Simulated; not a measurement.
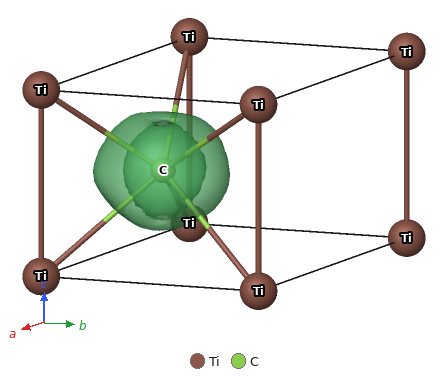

TiC. Isosurface of the electron localisation function at 0.75 (green), seen at an oblique angle. Core shells and regions of very low density are left out. Sticks mark near contacts.

Space group P-6m2; a structure generated by program, which may or may not match a known phase; computed without spin polarisation.

These are results of DFT PBE, scalar-relativistic, plane waves, PAW, not measurements.

In a PAW calculation such maps are meaningful between the atoms, not at the nuclei.

Identify the bonds, lone pairs and shells in this picture.

At this value the surface marks out one region wrapped around C (its valence shell), counted in one cell of 2 atoms. Any copies at cell faces, edges or corners count once.

Values along some short contacts:
Ti–C (2.21 Å): the ELF peaks at about 0.80 in the valence shell of C, 0.7 Å from its nucleus, and is about 0.30 at the midpoint. Ti–Ti (2.70 Å): the ELF is about 0.15 at the midpoint: no shared electron pair shows on this line.

The PBE cell relaxation behind this (2 atoms in its input) took 61 s of wall time on one thread of Arm Neoverse V2, with a peak memory of 0.54 GiB. Command: `dft run input.yaml --threads 1 --pin off --max-ram 2560MiB --backend cpu --events-out ev --progress --plain --runs-dir out`. The host was shared, and the program was a development build.
